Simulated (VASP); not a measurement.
```xyz
3
Lattice="3.7655 0.0000 0.0000 -1.8827 3.2610 0.0000 0.0000 0.0000 19.1600" Properties=species:S:1:pos:R:3 pbc="T T T"
Se    0.0000    2.1740    7.9907
Se    1.8828    1.0870   11.1693
Zr    0.0000    0.0000    9.5800
```

Method: Kohn-Sham DFT of a periodic cell, PBE, VASP PAW PBE potentials, recommended (VASP 6.6.1).

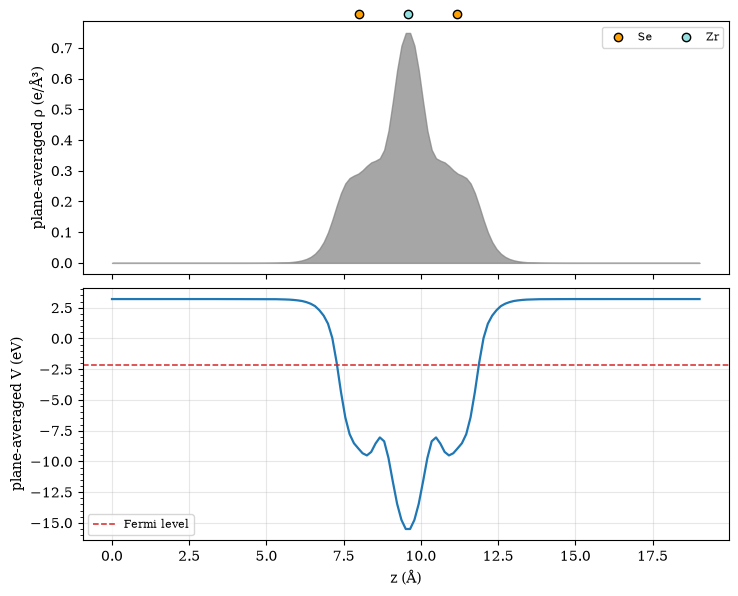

ZrSe2. Plane average of the electrostatic potential (local pseudopotential plus Hartree) felt by an electron and of the valence pseudo-density across the slab. Circles mark the heights of the atoms.

Core electrons are frozen (PAW), and the valence fields are smoothed inside the atomic spheres.

### How far above the Fermi level of the calculation is the vacuum level?

5.4 eV. The slab has a gap, so the Fermi level lies inside it and this isn't a work function in the metallic sense.

### How thick is the slab, and how wide the vacuum?

The outermost nuclei are 3.2 Å apart, in 3 atomic planes; the empty part of the cell is 16.0 Å wide.

Time and hardware: the VASP run behind this took 24 s (wall time) on 4 MPI ranks of Intel Xeon 6975P-C (Granite Rapids). Command: `mpirun -np 4 vasp_std > vasp.out`. The host was shared with other jobs.
